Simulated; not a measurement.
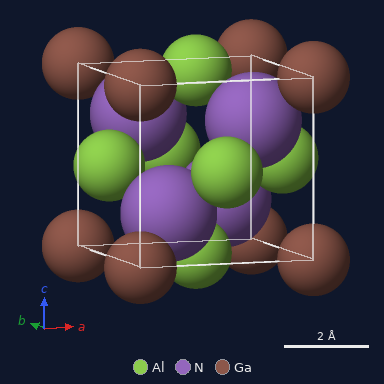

The structure above is drawn in space-filling style and viewed slightly off an axis. The box is the conventional unit cell; atoms on or close to its faces, edges and corners are drawn wherever they repeat.

Al3GaN4, space group P-43m (No. 215), a = 4.401 Å, b = 4.401 Å, c = 4.401 Å, α = 90.00°, β = 90.00°, γ = 90.00°. Origin of the cell: a structure type filled with these elements by a generator (whether the compound takes this form wasn't checked). Earlier steps of the study, as a rule a relaxation of our own, may have changed the cell and positions, so they can lie some per cent off the listed ones. It was run through an electronic-structure code as a DFT input.

This one geometry was computed with an electronic-structure code (DFT, plane waves, PAW) at five levels of theory: r2SCAN, PBE with spin-orbit coupling, HSE06, PBE0 and PBE. It was relaxed beforehand with r2SCAN.

Which level gives the highest pressure at this volume, and what does that say about its equilibrium volume?

Answer. Highest: PBE with spin-orbit coupling (5.0 GPa) and PBE (5.0 GPa), which points to the largest equilibrium volume. Lowest, with the smallest volume: HSE06 (-0.5 GPa) and PBE0 (-0.6 GPa). Levels within 0.5 GPa of each other can't be told apart.

How does the band gap change with the level of theory?

Answer. PBE with spin-orbit coupling: a gap of 3.44 eV, direct; PBE: a gap of 3.45 eV, indirect, though the smallest direct gap is only 4 meV larger; r2SCAN: a gap of 4.00 eV, indirect, though the smallest direct gap is only 2 meV larger; HSE06: a gap of 4.63 eV, indirect, though the smallest direct gap is only 1 meV larger; PBE0: a gap of 5.36 eV, indirect, though the smallest direct gap is only 2 meV larger.

Collect the results in a table.

Answer.
| level | cutoff (eV) | k-mesh of the run's cell | gap (eV) | pressure (GPa) |
| --- | --- | --- | --- | --- |
| r2SCAN | 500 | 6×6×6 | 4.00 | 0.0 |
| PBE with spin-orbit coupling | 420 | 6×6×6 | 3.44 | 5.0 |
| HSE06 | 420 | 4×4×4 | 4.63 | -0.5 |
| PBE0 | 420 | 4×4×4 | 5.36 | -0.6 |
| PBE | 420 | 6×6×6 | 3.45 | 5.0 |

Gaps are taken on the k-mesh, the band path or extra points of each run.

Timing: 5 timed runs behind this (inputs of 8 atoms) took 2.6 to 37 s of wall time each (median 8.4 s), on 4 threads of Intel Xeon Platinum 8488C (Sapphire Rapids). For example: PBE band structure, 2.6 s; r2SCAN single point, 4.1 s; PBE0 single point, 35 s; HSE06 single point, 37 s. Launch command: `dft run input.yaml --threads 4 --pin off --max-ram 6451MiB --backend cpu --events-out ev --progress --plain --runs-dir out`. This isn't a like-for-like benchmark. The hosts were shared, so the times are rough. The program was a development build.
